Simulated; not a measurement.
Geometry relaxation of LaTe$_{2}$ (part 2 of 2)

The same run, continued: LaTe$_{2}$ (slab, 12 atoms in the cell); DFT, PBEsol, plane waves, PAW, no spin polarisation; cutoff 420 eV, 7×3×1 k-mesh, Methfessel–Paxton smearing of 0.001 eV. The input holds or restrains some coordinates. Forces given for the steps count only the free coordinates.

Geometry of the input (Å; fractional positions):
```
4.4927  0.0000  0.0000
0.0000  10.1625  0.0000
0.0000  0.0000  24.1307
Te 0.5000  0.7061  0.3522
Te 0.5000  0.0977  0.3748
La 0.5000  0.4155  0.4126
La 0.0000  0.8776  0.4204
Te 0.0000  0.1954  0.4583
Te 0.0000  0.5870  0.4808
Te 0.5000  0.9016  0.5192
Te 0.5000  0.2932  0.5417
La 0.5000  0.6110  0.5796
La 0.0000  0.0731  0.5874
Te 0.0000  0.3909  0.6252
Te 0.0000  0.7825  0.6478
```

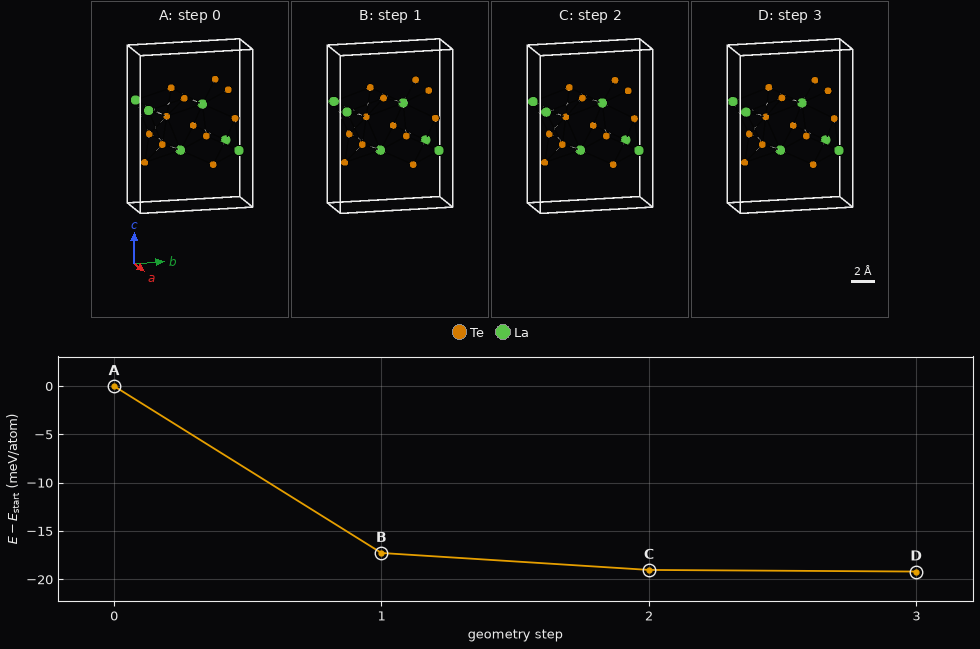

**Figure 1.** Frames of the restrained relaxation (ball-and-stick view of the cell of the calculation, with the vacuum cut short, seen slightly off an axis) above the curves, on which the letters mark them (the first geometry is step 0 here and step 1 in the log).

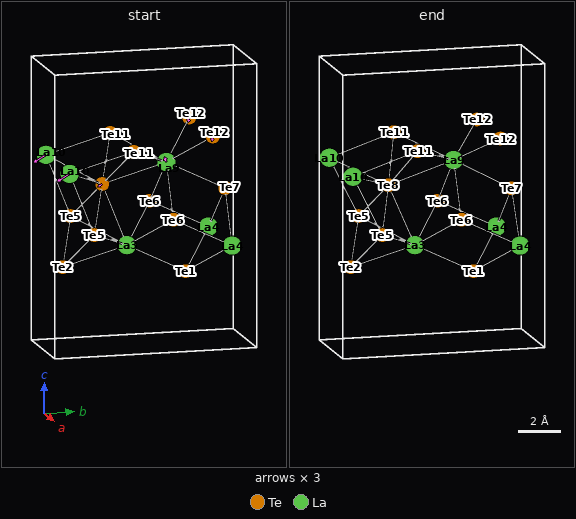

**Figure 2.** Before (left) and after (right) the restrained relaxation, at one scale (ball-and-stick view of the cell of the calculation, with the vacuum cut short, seen slightly off an axis). The pink arrows give the displacements, magnified 3 times. The energy falls by 19.2 meV per atom in 3 geometry steps. Largest force component: 1 eV/Å at the start, 0.025 eV/Å at the end. The atom that moves furthest is La10 (0.27 Å). By element the largest moves are La 0.27 Å, Te 0.22 Å. The cell stays as it was. Distances before and after: La10–Te12 3.292 → 3.123 Å, Te7–La10 3.285 → 3.146 Å, La9–Te11 3.356 → 3.460 Å, Te8–La9 3.356 → 3.452 Å. Among the angles that change: La10–Te7–La10 86.3° → 91.1°, La9–Te11–La9 84.0° → 81.0°, La9–Te12–La9 86.3° → 89.2°. (Atoms are counted from 1 in the order of the input.)

```
SCF converged after 9 iterations
Stability not checked: this state was not tested for a lower state beside it, because cold or Methfessel-Paxton smearing, or corrected tetrahedra, fill the levels in a way that the test cannot read (fill_not_monotonic; see scf.lower_state_search)
Free energy (F): -79870.389576 eV
Harris-Foulkes:  -79870.389576 eV  (|F-HF|=5.91e-9)
Internal energy: -79870.389576 eV  (E = F + TS)
E sigma→0 (E₀):  -79870.389576 eV
Fermi energy:    0.502317 eV
Step filling:    the computed levels leave a gap of 0.3497 eV = 349.7 smearing widths at the electron count; against every level under it full and every level over it empty, smearing changes F+E_penalty+E_count by +0.00e0 meV and its σ→0 estimate by +0.00e0 meV
Dipole field:    D = 0.004732 V/Å  (p = 0.028814 e·Å, saw-weighted, corrected)
Work function:   Φ+ = 4.8609 eV   Φ− = 4.9750 eV
Levels:          The Fermi level and band energies are counted from a zero that moves with the ramp; work functions are not
--- Per-component energies (eV) ---
  E_band       = -3746.889459
  E_kinetic    = 2208.965909
  E_local      = -116081.803553  (includes V_loc(G=0)·N_el)
  E_nonlocal   = -2066.958019
  E_hartree    = 58461.988587
  E_xc         = -1537.964256
  E_vxc        = -1419.150549  (∫ρ·V_xc dr)
  E_paw        = -57999.438367  (= ΣΔE_a)
  E_vpaw       = -3311.923420  (= ΣTr[D̂ρ^β])
  E_aug_tail   = -0.001502  (compensation charges beyond the density's cutoff)
  E_efield     = 0.000068  (sawtooth field / dipole correction)
  E_vefield    = 0.010434  (∫n·V_field dr)
  E_ewald      = 37141.144998
  E_core_change = 3.676559  (= ΣΔE_core)
  E_smearing   = -0.000000  (= −TS)
  E_closure    = 0.000000  (closes the sum)
  Σ components = -79870.389576   (vs F -79870.389576, Δ=0.00e0)
--- Forces (eV/Å), atoms counted from 1 ---
  atom   1  Te     0.00000000    -0.21991690     0.55182220
  atom   2  Te    -0.00000000     0.12713061    -0.28882908
  atom   3  La     0.00000000     1.04985488     0.42007933
  atom   4  La    -0.00000000    -0.68265291    -0.83286612
  atom   5  Te     0.00000000     0.10016961     0.22400878
  atom   6  Te    -0.00000000    -0.37034868    -0.06509468
  atom   7  Te    -0.00000000     0.00188491     0.00402790
  atom   8  Te     0.00000000    -0.01305620    -0.00320676
  atom   9  La    -0.00000000     0.02520737    -0.00986941
  atom  10  La     0.00000000     0.01552647    -0.00249184
  atom  11  Te    -0.00000000    -0.01916784    -0.00056884
  atom  12  Te     0.00000000    -0.01464478     0.00297773
  max |Σ_I F_I| component: 1.35e-5 eV/Å
--- Band table (eV; the first three rows and the last of 8) ---
  k-point 0: bands = ["-37.0407", "-37.0319", "-36.9889", "-36.9683", "-36.9215", "-36.9122", "-36.8757", "-36.8743", "-36.8656", "-36.8224", "-35.8115", "-35.8110", "-35.8040", "-35.7923", "-35.7917", "-35.7869", "-35.7661", "-35.7651", "-35.7639", "-35.7595", "-35.7504", "-35.7390", "-35.7326", "-35.7294", "-35.7124", "-35.6109", "-35.5998", "-35.5775", "-35.5696", "-35.5685", "-34.9094", "-34.9088", "-34.9029", "-34.8959", "-34.8908", "-34.6206", "-34.6175", "-34.6115", "-34.5985", "-34.5979", "-32.7831", "-32.6667", "-32.2283", "-32.0406", "-16.5961", "-16.5215", "-16.4733", "-16.4698", "-16.4189", "-16.3773", "-16.0050", "-15.9911", "-15.8575", "-15.8272", "-15.8132", "-15.6627", "-12.3449", "-11.0577", "-10.2816", "-9.8732", "-9.7655", "-9.2067", "-9.0547", "-8.8289", "-3.8622", "-3.6914", "-3.4256", "-3.1284", "-2.6356", "-2.5562", "-2.3723", "-2.2213", "-1.9084", "-1.8444", "-1.4630", "-1.3644", "-1.2428", "-0.9790", "-0.8551", "-0.6504", "-0.4696", "-0.4404", "-0.3297", "-0.0531", "0.1508", "0.2078", "0.7225", "0.8967", "1.2230", "1.6017", "1.6964", "1.8330", "1.8935", "1.9171", "1.9631", "1.9798", "1.9971", "2.0387", "2.0597", "2.0973", "2.1131", "2.1137", "2.1902", "2.1987"]
  k-point 1: bands = ["-37.0407", "-37.0319", "-36.9889", "-36.9683", "-36.9214", "-36.9122", "-36.8757", "-36.8743", "-36.8656", "-36.8224", "-35.8115", "-35.8110", "-35.8040", "-35.7923", "-35.7917", "-35.7869", "-35.7661", "-35.7651", "-35.7639", "-35.7595", "-35.7504", "-35.7390", "-35.7326", "-35.7294", "-35.7124", "-35.6109", "-35.5998", "-35.5775", "-35.5696", "-35.5685", "-34.9094", "-34.9088", "-34.9029", "-34.8959", "-34.8908", "-34.6206", "-34.6175", "-34.6115", "-34.5985", "-34.5979", "-32.7831", "-32.6667", "-32.2283", "-32.0406", "-16.5946", "-16.5207", "-16.4732", "-16.4651", "-16.4137", "-16.3773", "-16.0116", "-15.9969", "-15.8606", "-15.8272", "-15.8158", "-15.6627", "-12.3221", "-11.0519", "-10.3050", "-9.8422", "-9.8042", "-9.1952", "-9.0635", "-8.8377", "-3.9720", "-3.6893", "-3.4045", "-3.1360", "-2.6939", "-2.3131", "-2.1910", "-2.0293", "-1.8658", "-1.7795", "-1.5076", "-1.4115", "-1.3373", "-1.1639", "-0.8138", "-0.7394", "-0.5906", "-0.5159", "-0.3120", "-0.2004", "0.0276", "0.2571", "0.6771", "0.9431", "1.3058", "1.5633", "1.7012", "1.7878", "1.8977", "1.9009", "1.9654", "1.9875", "1.9945", "2.0210", "2.0543", "2.0896", "2.1272", "2.1382", "2.1968", "2.2056"]
  k-point 2: bands = ["-37.0384", "-37.0311", "-36.9894", "-36.9715", "-36.9215", "-36.9123", "-36.8757", "-36.8732", "-36.8656", "-36.8225", "-35.8114", "-35.8111", "-35.8043", "-35.7922", "-35.7918", "-35.7868", "-35.7661", "-35.7652", "-35.7638", "-35.7595", "-35.7505", "-35.7390", "-35.7325", "-35.7295", "-35.7123", "-35.6110", "-35.5997", "-35.5774", "-35.5696", "-35.5685", "-34.9096", "-34.9088", "-34.9029", "-34.8957", "-34.8908", "-34.6206", "-34.6175", "-34.6117", "-34.5985", "-34.5977", "-32.7815", "-32.6649", "-32.2265", "-32.0388", "-16.5917", "-16.5166", "-16.5077", "-16.4575", "-16.4176", "-16.4072", "-15.9977", "-15.9817", "-15.8741", "-15.8472", "-15.8035", "-15.7096", "-12.2328", "-10.9906", "-10.2352", "-9.8604", "-9.7626", "-9.2807", "-9.1520", "-8.8187", "-4.0447", "-3.7873", "-3.7274", "-3.1176", "-2.6140", "-2.4591", "-2.2957", "-2.2725", "-1.8794", "-1.8352", "-1.6329", "-1.4770", "-1.3425", "-0.9811", "-0.8662", "-0.7259", "-0.5743", "-0.4694", "-0.3735", "-0.1208", "0.1581", "0.2973", "0.7923", "1.1095", "1.3588", "1.5937", "1.6726", "1.8606", "1.8937", "1.9304", "1.9481", "1.9880", "2.0183", "2.0478", "2.0545", "2.0796", "2.1008", "2.1360", "2.1619", "2.2016"]
  k-point 7: bands = ["-37.0283", "-37.0258", "-36.9912", "-36.9871", "-36.9219", "-36.9128", "-36.8756", "-36.8692", "-36.8654", "-36.8232", "-35.8116", "-35.8110", "-35.8056", "-35.7922", "-35.7917", "-35.7862", "-35.7658", "-35.7655", "-35.7635", "-35.7595", "-35.7508", "-35.7390", "-35.7322", "-35.7297", "-35.7120", "-35.6118", "-35.5993", "-35.5773", "-35.5698", "-35.5681", "-34.9105", "-34.9087", "-34.9028", "-34.8949", "-34.8909", "-34.6205", "-34.6174", "-34.6123", "-34.5986", "-34.5971", "-32.7751", "-32.6576", "-32.2193", "-32.0314", "-16.6667", "-16.5996", "-16.5475", "-16.4689", "-16.4066", "-16.3667", "-16.0401", "-15.9723", "-15.9398", "-15.8859", "-15.8171", "-15.7619", "-11.4403", "-10.9608", "-10.0851", "-9.9976", "-9.9038", "-9.8165", "-9.1040", "-8.7523", "-4.6691", "-4.5938", "-3.3460", "-3.0706", "-2.8688", "-2.6873", "-2.5438", "-2.4857", "-2.2145", "-1.9199", "-1.7948", "-1.7686", "-1.2234", "-1.1840", "-1.0192", "-0.9464", "-0.7246", "-0.5677", "-0.4531", "-0.2742", "-0.0865", "0.0308", "1.4162", "1.6850", "1.7498", "1.7910", "1.8483", "1.9066", "1.9283", "1.9440", "1.9992", "2.0111", "2.0515", "2.0591", "2.0676", "2.1099", "2.1557", "2.1782", "2.2534", "2.2973"]
--- Relaxed structure (4 steps of the walk, 4 accepted, 0 SCFs on fresh bases) ---
  F+E_penalty+E_count = -79870.38957550 eV   max|allowed force component| = 2.521e-2 eV/Å
  atoms:
    - { symbol: Te, position: [0.49999999999999994, 0.7061305084999999, 0.3522481103] }
    - { symbol: Te, position: [0.49999999999999994, 0.09772003799999998, 0.37475045300000004] }
    - { symbol: La, position: [0.49999999999999994, 0.41554077659999994, 0.4125646986] }
    - { symbol: La, position: [0.0, 0.8776193372999999, 0.4204359053] }
    - { symbol: Te, position: [0.0, 0.19544007589999998, 0.458250151] }
    - { symbol: Te, position: [0.0, 0.5870296054999999, 0.4807524936] }
    - { symbol: Te, position: [0.49999999999999994, 0.8939495959770828, 0.5187321593884858] }
    - { symbol: Te, position: [0.49999999999999994, 0.2841934760796945, 0.5394163452298463] }
    - { symbol: La, position: [0.49999999999999994, 0.6071302442069414, 0.5838259614161675] }
    - { symbol: La, position: [-3.2460772213673662e-18, 0.050287075574948444, 0.5819917250351581] }
    - { symbol: Te, position: [1.2336200964095676e-18, 0.3696722441165413, 0.6273182917469843] }
    - { symbol: Te, position: [-2.4112543981756816e-18, 0.7801756124356803, 0.6437082867428278] }
```

### Trajectory as extended XYZ (Å, eV, eV/Å), 4 frames, from step=1 to step=4
```
12
Lattice="4.4927 0.0000 0.0000 0.0000 10.1625 0.0000 0.0000 0.0000 24.1307" Properties=species:S:1:pos:R:3:forces:R:3 step=1 energy=-79870.15938
Te    2.2463    7.1760    8.5000    0.0000  -0.2346   0.5261
Te    2.2463    0.9931    9.0430    0.0000   0.1802  -0.2859
La    2.2463    4.2229    9.9555    0.0000   1.0424   0.4286
La    0.0000    8.9188   10.1454    0.0000  -0.6267  -0.5491
Te    0.0000    1.9862   11.0579    0.0000   0.1972   0.3918
Te    0.0000    5.9657   11.6009    0.0000  -0.3245  -0.3136
Te    2.2463    9.1622   12.5298    0.0000   0.3244   0.3131
Te    2.2463    2.9792   13.0728    0.0000  -0.1981  -0.3932
La    2.2463    6.2091   13.9853    0.0000   0.6256   0.5499
La    0.0000    0.7425   14.1752    0.0000  -1.0416  -0.4285
Te    0.0000    3.9723   15.0877    0.0000  -0.1792   0.2870
Te    0.0000    7.9518   15.6307    0.0000   0.2344  -0.5265
12
Lattice="4.4927 0.0000 0.0000 0.0000 10.1625 0.0000 0.0000 0.0000 24.1307" Properties=species:S:1:pos:R:3:forces:R:3 step=2 energy=-79870.36651
Te    2.2463    7.1760    8.5000    0.0000  -0.1824   0.5533
Te    2.2463    0.9931    9.0430    0.0000   0.1185  -0.2821
La    2.2463    4.2229    9.9555    0.0000   1.0571   0.4329
La    0.0000    8.9188   10.1454    0.0000  -0.6874  -0.7257
Te    0.0000    1.9862   11.0579    0.0000   0.2037   0.2125
Te    0.0000    5.9657   11.6009    0.0000  -0.2508  -0.1000
Te    2.2463    9.1963   12.5472    0.0000  -0.1865  -0.1675
Te    2.2463    2.9389   13.0187    0.0000   0.0411   0.0312
La    2.2463    6.2787   14.0776    0.0000  -0.0764  -0.0084
La    0.0000    0.5879   14.0568    0.0000   0.0415   0.1262
Te    0.0000    3.9008   15.1201    0.0000  -0.1584  -0.0213
Te    0.0000    7.9918   15.5641    0.0000   0.0798  -0.0501
12
Lattice="4.4927 0.0000 0.0000 0.0000 10.1625 0.0000 0.0000 0.0000 24.1307" Properties=species:S:1:pos:R:3:forces:R:3 step=3 energy=-79870.38756
Te    2.2463    7.1760    8.5000    0.0000  -0.2149   0.5513
Te    2.2463    0.9931    9.0430    0.0000   0.1274  -0.2909
La    2.2463    4.2229    9.9555    0.0000   1.0552   0.4203
La    0.0000    8.9188   10.1454    0.0000  -0.6851  -0.8332
Te    0.0000    1.9862   11.0579    0.0000   0.1062   0.2067
Te    0.0000    5.9657   11.6009    0.0000  -0.3477  -0.0890
Te    2.2463    9.1060   12.5158    0.0000  -0.0176  -0.0049
Te    2.2463    2.8938   13.0128    0.0000   0.0330   0.0142
La    2.2463    6.1971   14.0808    0.0000  -0.0175  -0.0092
La    0.0000    0.5266   14.0414    0.0000   0.0106   0.0343
Te    0.0000    3.8010   15.1212    0.0000  -0.0813   0.0099
Te    0.0000    7.9400   15.5371    0.0000   0.0316  -0.0092
12
Lattice="4.4927 0.0000 0.0000 0.0000 10.1625 0.0000 0.0000 0.0000 24.1307" Properties=species:S:1:pos:R:3:forces:R:3 step=4 energy=-79870.38958
Te    2.2463    7.1760    8.5000    0.0000  -0.2199   0.5518
Te    2.2463    0.9931    9.0430    0.0000   0.1271  -0.2888
La    2.2463    4.2229    9.9555    0.0000   1.0499   0.4201
La    0.0000    8.9188   10.1454    0.0000  -0.6827  -0.8329
Te    0.0000    1.9862   11.0579    0.0000   0.1002   0.2240
Te    0.0000    5.9657   11.6009    0.0000  -0.3703  -0.0651
Te    2.2463    9.0847   12.5174    0.0000   0.0019   0.0040
Te    2.2463    2.8881   13.0165    0.0000  -0.0131  -0.0032
La    2.2463    6.1699   14.0881    0.0000   0.0252  -0.0099
La    0.0000    0.5110   14.0439    0.0000   0.0155  -0.0025
Te    0.0000    3.7568   15.1376    0.0000  -0.0192  -0.0006
Te    0.0000    7.9285   15.5331    0.0000  -0.0146   0.0030
```

### Key numbers

| quantity | value |
| --- | --- |
| outcome | converged under the restraints of the input |
| electrons treated | 172 |
| free energy | −79870.3896 eV |
| Fermi energy | 0.502 eV |
| gap on the k-point mesh | 0.35 eV |
| final volume | 1101.73 Å³ |
| largest force (length of the vector) at the end, held atoms and coordinates included | 1.131 eV/Å |
| hardware | 4 threads of AMD EPYC (Zen 5), 176 GiB of memory available, shared host |
| wall time | 53 s (CPU time 3.4 min) |
| peak memory | 2.7 GiB |

### Notes

Settings chosen away from the usual ones: scf.occupations.method set to methfessel_paxton (from gaussian); scf.occupations.width set to 0.001 (from 0.1).
